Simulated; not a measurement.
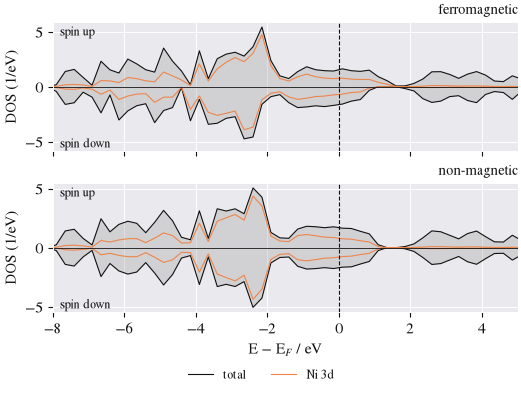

Spin-resolved densities of states of TlNi$_{2}$S$_{2}$, space group P1 (No. 1), 5 atoms in the cell, in two magnetic states on the same cell (spin down negative; each from its own Fermi level; a run without spin polarisation is drawn as two equal halves). Computed with an electronic-structure code: DFT with PBE, PAW plane waves, Ueff = 4.39 eV on Ni d; intersite V = 1.6 eV between Ni d and S p, spin-polarised, 5×5×3 k mesh, 420 eV cutoff, Gaussian smearing of 0.2 eV.

How does the magnetic order change the electronic structure?

Answer. Ferromagnetic: net moment 0.7 μB, local moments 0.8 μB in all, metal; non-magnetic: metal.

Which of these states is lowest in energy?

Answer. The two lowest lie within 3 meV an atom, the ferromagnetic one lower, which is too close to call at this level.

The atoms aren't at rest in this cell (largest force 3.5 eV/Å), so the relaxed material can differ. Spin-orbit coupling is left out, which matters for Tl.

Of two timed runs behind this (inputs of 5 atoms), the shorter took 15 s of wall time and the longer 49 s, on one thread (processor not recorded). The program was a development build.
